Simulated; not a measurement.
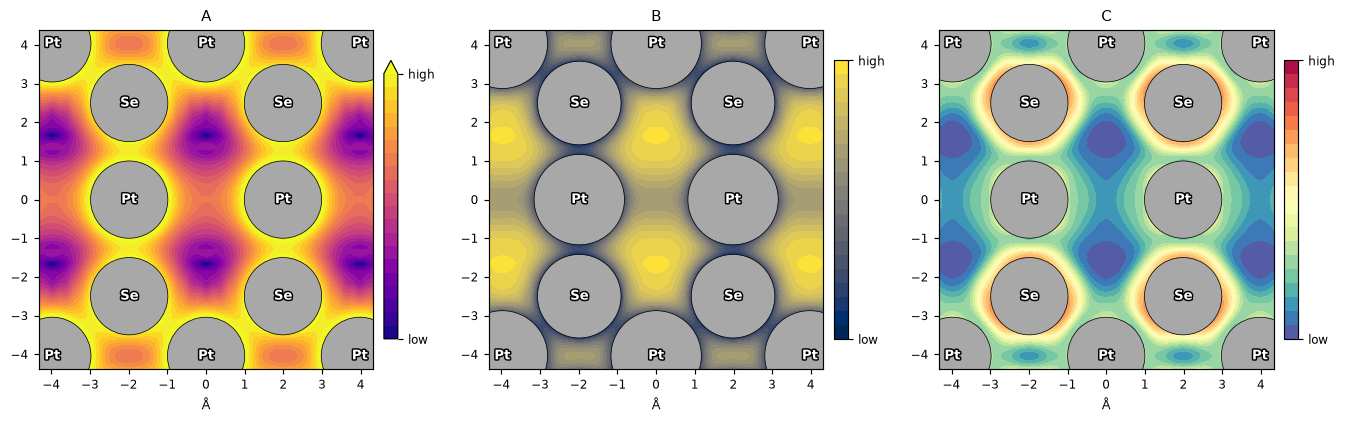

PtSe$_{2}$: 3 fields on the (11̄0) plane of the conventional cell, with unlabelled colour scales. Grey discs cover the atomic cores.

Space group P4₂/mnm; a cell that goes back to a database of computed crystals (as listed there, or changed since), not necessarily the ambient phase; started from the MgH2-136 prototype, which need not be the ambient phase.

All numbers below come from an electronic-structure code, DFT, r2SCAN+rVV10, plane waves, PAW.

> Match the panels to the quantities (electron localisation function, electrostatic potential energy of an electron and valence pseudo-density).

Panel A: valence pseudo-density. Panel B: electrostatic potential energy of an electron (low next to the atoms, rising into the space between them). Panel C: electron localisation function. From the grid: Pt–Se (2.50 Å): the density is about 0.56 e/Å³ at the midpoint; the ELF is about 0.45 at the midpoint.

The r2SCAN+rVV10 single point behind this (6 atoms in its input) needed 26 s of wall time on 2 threads of AMD EPYC 7R13 (Zen 3), with a peak memory of 1.1 GiB. The host was shared, so the time is rough. The program was a development build.
